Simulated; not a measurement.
## Run report: Ga, geometry relaxation

The run: geometry relaxation of Ga (2 atoms in the cell). Method and program: DFT, PBE, PAW with the program's default frozen-core files, scalar-relativistic, no spin polarisation.

Its volume is 0.58 times that of the source entry. It belongs to a series of runs on one base structure; here: shape and atoms relaxed at 0.58 of the volume. Figures and captions count atoms from 1; the log counts them from 0 in places.

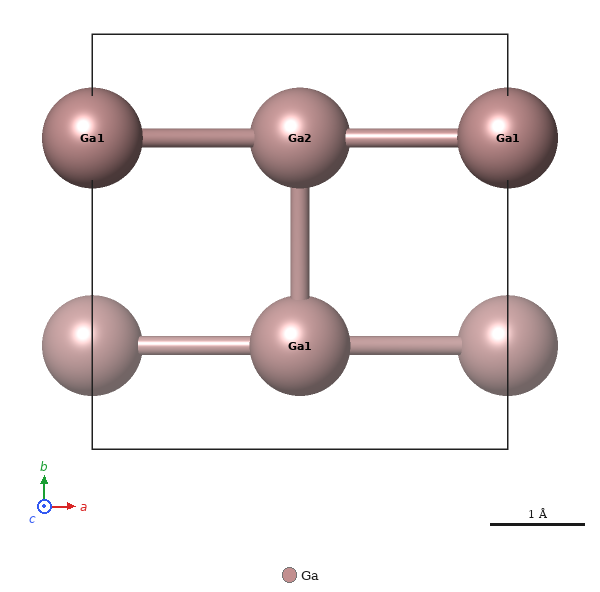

Figure 1. The structure as given in the input (ball-and-stick view of the cell 2 times as large as that of the calculation, set on its symmetry axes, along the c axis; atoms are numbered from 1 in the order of the input). Near neighbours in the crystal (not all of them lie inside the picture): Ga has 6 Ga at 2.29 to 2.33 Å.

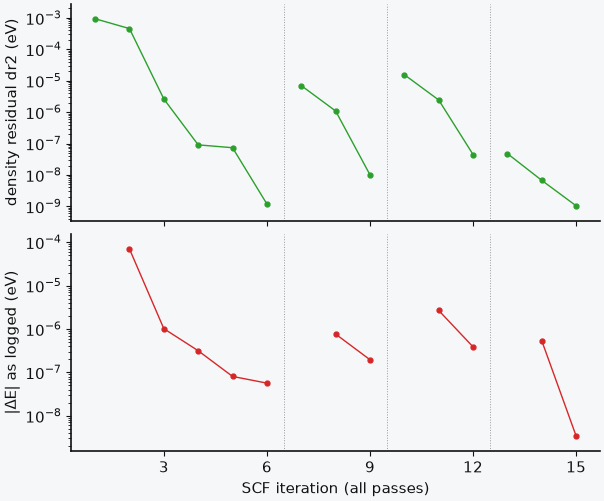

Figure 2. Convergence of the self-consistent field: density residual dr2 and size of the energy change against the SCF iteration. The dotted lines part the SCF passes of the relaxation: geometry steps, rejected trials and re-solves on a re-selected basis. The passes take 6, 3, 3 and 3 iterations.

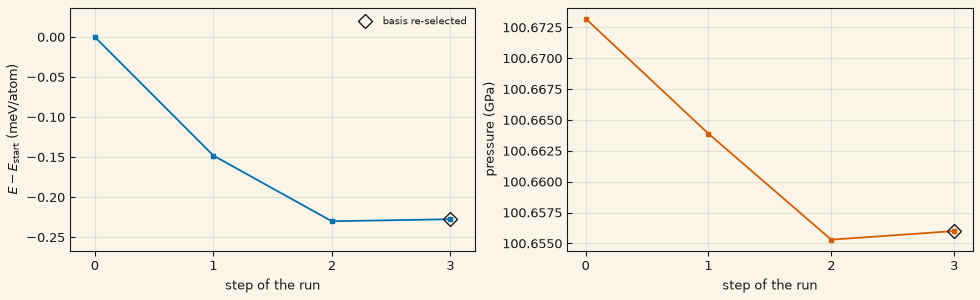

Figure 3. Progress of the relaxation, step by step (the first geometry is step 0 here and step 1 in the log). The energy falls by 0.2 meV per atom in 2 geometry steps. All forces vanish by symmetry, so only the cell relaxes. Pressure: 100.67 GPa at the start and 100.66 GPa at the end. The atoms keep their places relative to the cell (all moves are under 0.005 Å). Among the contacts that change: Ga1–Ga1 2.327 → 2.319 Å. The space group stays I4_1/amd (No. 141). A last SCF at the same geometry on a re-selected plane-wave basis shifts the energy by +0.0 meV per atom. (Atoms are counted from 1 in the order of the input.)

The input that produced these results follows, with the program's output.

**Input**
```yaml
crystal:
  lattice:
    - [-2.2130701433, 2.2130701433, 1.163263535]
    - [2.2130701433, -2.2130701433, 1.163263535]
    - [2.2130701433, 2.2130701433, -1.163263535]
  atoms:
    - { symbol: Ga, position: [-0.375, -0.125, -0.25] }
    - { symbol: Ga, position: [0.375, 0.125, 0.25] }
kpoints:
  mp_grid: { grid: [17, 17, 17] }
scf:
  occupations: { method: fermi_dirac, width: 0.08 }
hamiltonian:
  xc: pbe
  pseudopotentials: { kind: paw }
output:
  forces: true
  stress: true
relax:
  f_tol: 0.005
  max_steps: 30
  cell: { stress_tol: 0.38, fix: [volume] }
```

Launch command:
```bash
dft run input.yaml --threads 1 --pin off --max-ram 2048MiB --backend cpu --events-out ev --progress --plain --runs-dir out
```

**What the program printed**
```
Engine: dft, aarch64-unknown-linux-gnu
Pseudopotentials: kind: paw
Pseudopotential: Ga, paw, valence charge 13, recommended cutoff 420 eV (normal), Ga.paw
Functional definition: PBE
  parameter kappa = 0.804
  parameter beta = 0.06672455060314922
  exchange = pbe_x(kappa = kappa, mu = beta*pi^2/3)
  correlation = pbe_c(beta = beta)
Crystal: 2 atoms, lattice volume = 22.789 Å³
Basis set: ecut = 420 eV, 451 PW (Γ), exchange–correlation on 48×48×48 points (8 copies of the dense FFT grid, shifted against one another)
Bands: 17, of which v1, the nominal top of the filled ones, is band 13 counted from 1 (12 counted from 0)
Symmetry: 16 space group operations
Space group: I41/amd (ITA 141), of the structure as read, at distance tolerance 2.8e-5 Å
k-points: 405 of 4913
Non-local potential: Ga, projectors of the file, l = 0: 2, l = 1: 2, l = 2: 3, l = 3: 1
PAW form: soft (Blöchl's): semilocal exchange-correlation on the pseudo side does not see the compensation charge
PAW one-centre angular grid: Ga, 590 points (default); XC on 64 Gauss nodes
Initial density: superposition of atomic densities (neutral atoms: chi_scale 0, normalization atom), corrected by the library's trained network
Initial wavefunctions: pseudopotential atomic-orbital guess
Functional: x = pbe(κ = 0.804, μ = 0.2195149727645171), c = pbe(β = 0.06672455060314922)
SCF iter   1: F=—  HF=-7562.872174 eV  |F-HF|=—  |Δ(HF+E_count)|=         —  Δρ=2.37e-3  dr2=9.43e-4  ethr=1.77e-3  ⟨swp⟩=4.8  Hψ=32389  notcnv=0
preconditioner: auto → none  [metal: Δε(μ)=0.023 eV  Ē_g=20.540 eV  σ=0.080 eV  W_gap=0.07  n_scr=4 (ndim 8)  ℏωp=39.7 eV  f_vac=0.000  D(μ)=0.69/eV (n_scr^D=4)  sad-step TF]
SCF iter   2: F=—  HF=-7562.872244 eV  |F-HF|=—  |Δ(HF+E_count)|=   7.02e-5  Δρ=1.59e-3  dr2=4.58e-4  ethr=3.63e-6  ⟨swp⟩=2.1  Hψ=12377  notcnv=0
SCF iter   3: F=—  HF=-7562.872245 eV  |F-HF|=—  |Δ(HF+E_count)|=   1.02e-6  Δρ=1.84e-4  dr2=2.63e-6  ethr=1.76e-6  ⟨swp⟩=2.4  Hψ=11997  notcnv=0
SCF iter   4: F=—  HF=-7562.872246 eV  |F-HF|=—  |Δ(HF+E_count)|=   3.16e-7  Δρ=2.73e-5  dr2=9.08e-8  ethr=1.01e-8  ⟨swp⟩=2.4  Hψ=12252  notcnv=0
iter 5 did not close the SCF: its close was put off for the readings that it lacked (scf_convergence_deferred on its scf_iter line)
SCF iter   5: F=-7562.872245 eV  HF=-7562.872246 eV  |F-HF|=1.48e-7  |Δ(HF+E_count)|=   8.08e-8  Δρ=2.44e-5  dr2=7.37e-8  ethr=3.49e-10  ⟨swp⟩=2.1  Hψ=12231  notcnv=0
SCF iter   6: F=-7562.872245 eV  HF=-7562.872245 eV  |F-HF|=4.91e-10  |Δ(HF+E_count)|=   5.66e-8  Δρ=2.99e-6  dr2=1.19e-9  ethr=2.83e-10  ⟨swp⟩=2.9  Hψ=28374  notcnv=0
SCF 1 converged in 6 iterations: F = -7562.872245 eV  dr2 = 1.19e-9
  greatest PAW one-centre occupation: 0.994 electrons in one spin orbital (limit 2), on the Ga atom at site 1 (counted from 0), in its partial waves of l = 2
relax step   1: F+E_penalty+E_count = -7562.87224547 eV  Δ(F+E_penalty+E_count) = +0.000e0 eV  max|allowed force component| = 6.939e-18 eV/Å  Δτ_max = 0.0000 Å  P = +100.673 GPa  Ω = 22.789 Å³  fix = [volume]  reactions: volume +100.673 GPa  (6 SCF iters, dr2 threshold 1.00e-7 eV, accepted)
Initial density: handed on by an earlier stage of this run
Initial wavefunctions: those handed on with the density
iter 1 solved again at ethr=2.20e-8 eV; its pass at ethr=3.10e-3 eV (dr2=5.72e-6 eV) is discarded
SCF iter   1: F=—  HF=-7562.872542 eV  |F-HF|=—  |Δ(HF+E_count)|=         —  Δρ=1.86e-4  dr2=7.01e-6  ethr=2.20e-8  ⟨swp⟩=2.0  Hψ=37929  notcnv=0
preconditioner: auto → none  [metal: Δε(μ)=0.010 eV  Ē_g=20.516 eV  σ=0.080 eV  W_gap=0.03  n_scr=4 (ndim 8)  ℏωp=39.7 eV  f_vac=0.000  D(μ)=0.68/eV (n_scr^D=4)]
SCF iter   2: F=—  HF=-7562.872541 eV  |F-HF|=—  |Δ(HF+E_count)|=   7.65e-7  Δρ=7.74e-5  dr2=1.09e-6  ethr=2.20e-8  ⟨swp⟩=1.0  Hψ=6889  notcnv=0
SCF iter   3: F=-7562.872541 eV  HF=-7562.872541 eV  |F-HF|=2.13e-8  |Δ(HF+E_count)|=   1.96e-7  Δρ=9.21e-6  dr2=1.01e-8  ethr=7.69e-10  ⟨swp⟩=4.1  Hψ=24568  notcnv=0
SCF 2 converged in 3 iterations: F = -7562.872541 eV  dr2 = 1.01e-8
relax step   2: F+E_penalty+E_count = -7562.87254095 eV  Δ(F+E_penalty+E_count) = -2.955e-4 eV  max|allowed force component| = 5.204e-18 eV/Å  Δτ_max = 0.0000 Å  P = +100.664 GPa  Ω = 22.789 Å³  energy of the carried Pulay correction = +1.054e-6 eV  fix = [volume]  reactions: volume +100.664 GPa  (3 SCF iters, dr2 threshold 2.00e-7 eV, accepted)
iter 1 solved again at ethr=4.86e-8 eV; its pass at ethr=3.10e-3 eV (dr2=1.26e-5 eV) is discarded
SCF iter   1: F=—  HF=-7562.872708 eV  |F-HF|=—  |Δ(HF+E_count)|=         —  Δρ=2.78e-4  dr2=1.56e-5  ethr=4.86e-8  ⟨swp⟩=2.0  Hψ=38099  notcnv=0
preconditioner: auto → none  [metal: Δε(μ)=0.012 eV  Ē_g=20.517 eV  σ=0.080 eV  W_gap=0.04  n_scr=4 (ndim 8)  ℏωp=39.7 eV  f_vac=0.000  D(μ)=0.68/eV (n_scr^D=4)]
SCF iter   2: F=—  HF=-7562.872706 eV  |F-HF|=—  |Δ(HF+E_count)|=   2.68e-6  Δρ=1.17e-4  dr2=2.44e-6  ethr=4.86e-8  ⟨swp⟩=1.0  Hψ=6889  notcnv=0
SCF iter   3: F=-7562.872705 eV  HF=-7562.872705 eV  |F-HF|=1.14e-7  |Δ(HF+E_count)|=   3.88e-7  Δρ=1.92e-5  dr2=4.47e-8  ethr=7.69e-10  ⟨swp⟩=3.0  Hψ=29061  notcnv=0
SCF 3 converged in 3 iterations: F = -7562.872705 eV  dr2 = 4.47e-8
relax step   3: F+E_penalty+E_count = -7562.87270527 eV  Δ(F+E_penalty+E_count) = -1.643e-4 eV  max|allowed force component| = 3.469e-18 eV/Å  Δτ_max = 0.0000 Å  P = +100.655 GPa  Ω = 22.789 Å³  energy of the carried Pulay correction = +2.610e-6 eV  fix = [volume]  reactions: volume +100.655 GPa  (3 SCF iters, dr2 threshold 2.00e-7 eV, accepted)
Initial wavefunctions: pseudopotential atomic-orbital guess (no wavefunctions were taken with the density)
iter 1 solved again at ethr=3.47e-9 eV; its pass at ethr=3.10e-3 eV (dr2=9.02e-7 eV) is discarded
SCF iter   1: F=—  HF=-7562.872699 eV  |F-HF|=—  |Δ(HF+E_count)|=         —  Δρ=2.05e-5  dr2=4.79e-8  ethr=3.47e-9  ⟨swp⟩=3.6  Hψ=54192  notcnv=0
preconditioner: auto → none  [metal: Δε(μ)=0.013 eV  Ē_g=20.517 eV  σ=0.080 eV  W_gap=0.04  n_scr=4 (ndim 8)  ℏωp=39.7 eV  f_vac=0.000  D(μ)=0.68/eV (n_scr^D=4)]
SCF iter   2: F=—  HF=-7562.872700 eV  |F-HF|=—  |Δ(HF+E_count)|=   5.35e-7  Δρ=8.75e-6  dr2=6.72e-9  ethr=1.84e-10  ⟨swp⟩=2.0  Hψ=12167  notcnv=0
SCF iter   3: F=-7562.872700 eV  HF=-7562.872700 eV  |F-HF|=7.61e-10  |Δ(HF+E_count)|=   3.41e-9  Δρ=3.74e-6  dr2=1.04e-9  ethr=4.44e-12  ⟨swp⟩=4.9  Hψ=28055  notcnv=0
SCF 4 converged in 3 iterations: F = -7562.872700 eV  dr2 = 1.04e-9
relax step   4: F+E_penalty+E_count = -7562.87269999 eV  Δ(F+E_penalty+E_count) = +5.274e-6 eV  max|allowed force component| = 3.469e-18 eV/Å  Δτ_max = 0.0000 Å  P = +100.656 GPa  Ω = 22.789 Å³  fix = [volume]  reactions: volume +100.656 GPa  stress off target by 4.21e-3 GPa on what of the cell is left free  SCF on the basis re-selected at this cell (its energy is not comparable with the rows above)  (3 SCF iters)
basis re-selected at this cell: Δ(F+E_penalty+E_count) = +5.274e-6 eV, ΔP = +0.001 GPa vs the last step (what re-selecting the basis moved, of the pressure what is left beyond the Pulay correction that the steps carried, after the strain that the cell walked since its last selection, with what the two solves' SCF thresholds leave and, on support functions, any second-order correction that the steps lacked; it is no measure of the basis error at this ecutwfc). This SCF's stress stands 4.21e-3 GPa from its target on what of the cell is left free (relax.cell.stress_tol is 3.80e-1 GPa) and its largest allowed force component is 3.47e-18 eV/Å (relax.f_tol is 5.00e-3 eV/Å): within both
SCF converged after 3 iterations
Free energy (F): -7562.872700 eV
Harris-Foulkes:  -7562.872700 eV  (|F-HF|=7.61e-10)
Internal energy: -7562.858308 eV  (E = F + TS)
E sigma→0 (E₀):  -7562.865504 eV
Entropy (-TS):   -0.014392 eV (-7.196 meV/atom)
Fermi energy:    18.196525 eV
--- Per-component energies (eV) ---
  E_band       = 122.634000
  E_kinetic    = 247.009525
  E_local      = -2859.953577  (includes V_loc(G=0)·N_el)
  E_nonlocal   = 842.487514
  E_hartree    = 1410.977342
  E_xc         = -148.631888
  E_vxc        = -129.429449  (∫ρ·V_xc dr)
  E_paw        = -3964.732664  (= ΣΔE_a)
  E_vpaw       = -799.434352  (= ΣTr[D̂ρ^β])
  E_aug_tail   = -0.000255  (compensation charges beyond the density's cutoff)
  E_ewald      = -3090.014305
  E_smearing   = -0.014392  (= −TS)
  E_closure    = -0.000000  (closes the sum)
  Σ components = -7562.872700   (vs F -7562.872700, Δ=0.00e0)
--- Forces (eV/Å), atoms counted from 1 ---
  atom   1  Ga     0.00000000     0.00000000     0.00000000
  atom   2  Ga     0.00000000    -0.00000000     0.00000000
  max |Σ_I F_I| component: 6.94e-18 eV/Å
--- Stress (GPa, compression-positive) ---
      100.658106      -0.000000       0.000000
       -0.000000     100.658106       0.000000
        0.000000      -0.000000     100.651792
  P = ⅓ Tr σ = 100.6560 GPa (1006.560 kbar)
--- Relaxed structure (3 steps of the walk, 3 accepted, 1 SCFs on fresh bases) ---
  F+E_penalty+E_count = -7562.87269999 eV   max|allowed force component| = 3.469e-18 eV/Å   (the final SCF, on the basis selected at the relaxed cell)
  cell:  # Å, volume = 22.7892 Å³
    - [-2.216841467039598, 2.216841467039598, 1.1593089791164737]
    - [2.216841467039598, -2.216841467039598, 1.1593089791164737]
    - [2.216841467039598, 2.216841467039598, -1.1593089791164737]
  atoms:
    - { symbol: Ga, position: [-0.37500000000000006, -0.12499999999999996, -0.25000000000000006] }
    - { symbol: Ga, position: [0.37500000000000006, 0.12499999999999996, 0.25000000000000006] }
```

**Trajectory as extended XYZ (Å, eV, eV/Å), 4 frames, from step=1 to step=4**
```
2
Lattice="-2.2131 2.2131 1.1633 2.2131 -2.2131 1.1633 2.2131 2.2131 -1.1633" Properties=species:S:1:pos:R:3:forces:R:3 step=1 energy=-7562.87224 pressure_GPa=100.67
Ga    0.0000   -1.1065   -0.2908    0.0000   0.0000   0.0000
Ga    0.0000    1.1065    0.2908    0.0000   0.0000   0.0000
2
Lattice="-2.2146 2.2146 1.1617 2.2146 -2.2146 1.1617 2.2146 2.2146 -1.1617" Properties=species:S:1:pos:R:3:forces:R:3 step=2 energy=-7562.87254 pressure_GPa=100.66
Ga    0.0000   -1.1073   -0.2904    0.0000   0.0000   0.0000
Ga    0.0000    1.1073    0.2904    0.0000   0.0000   0.0000
2
Lattice="-2.2168 2.2168 1.1593 2.2168 -2.2168 1.1593 2.2168 2.2168 -1.1593" Properties=species:S:1:pos:R:3:forces:R:3 step=3 energy=-7562.87270 pressure_GPa=100.66
Ga    0.0000   -1.1084   -0.2898    0.0000   0.0000   0.0000
Ga    0.0000    1.1084    0.2898    0.0000   0.0000   0.0000
2
Lattice="-2.2168 2.2168 1.1593 2.2168 -2.2168 1.1593 2.2168 2.2168 -1.1593" Properties=species:S:1:pos:R:3:forces:R:3 step=4 energy=-7562.87270 pressure_GPa=100.66
Ga    0.0000   -1.1084   -0.2898    0.0000   0.0000   0.0000
Ga    0.0000    1.1084    0.2898    0.0000   0.0000   0.0000
```

**Results in brief**

- outcome: converged
- space group (tolerance 0.01 Å): I4₁/amd (141)
- electrons treated: 26
- free energy: −7562.8727 eV
- Fermi energy: 18.197 eV
- pressure: 100.66 GPa
- final volume: 22.79 Å³
- largest force (length of the vector) at the end: under 0.001 eV/Å
- final cell: a = 3.343 Å, b = 3.343 Å, c = 3.343 Å, α = 96.91°, β = 96.91°, γ = 139.41°
- hardware: 1 thread of Arm Neoverse V1, 24 GiB of memory available, shared host
- wall time: 28 s
- peak memory: 0.42 GiB

The cell is under a pressure of 101 GPa at this level, so it is not at its volume of zero pressure.
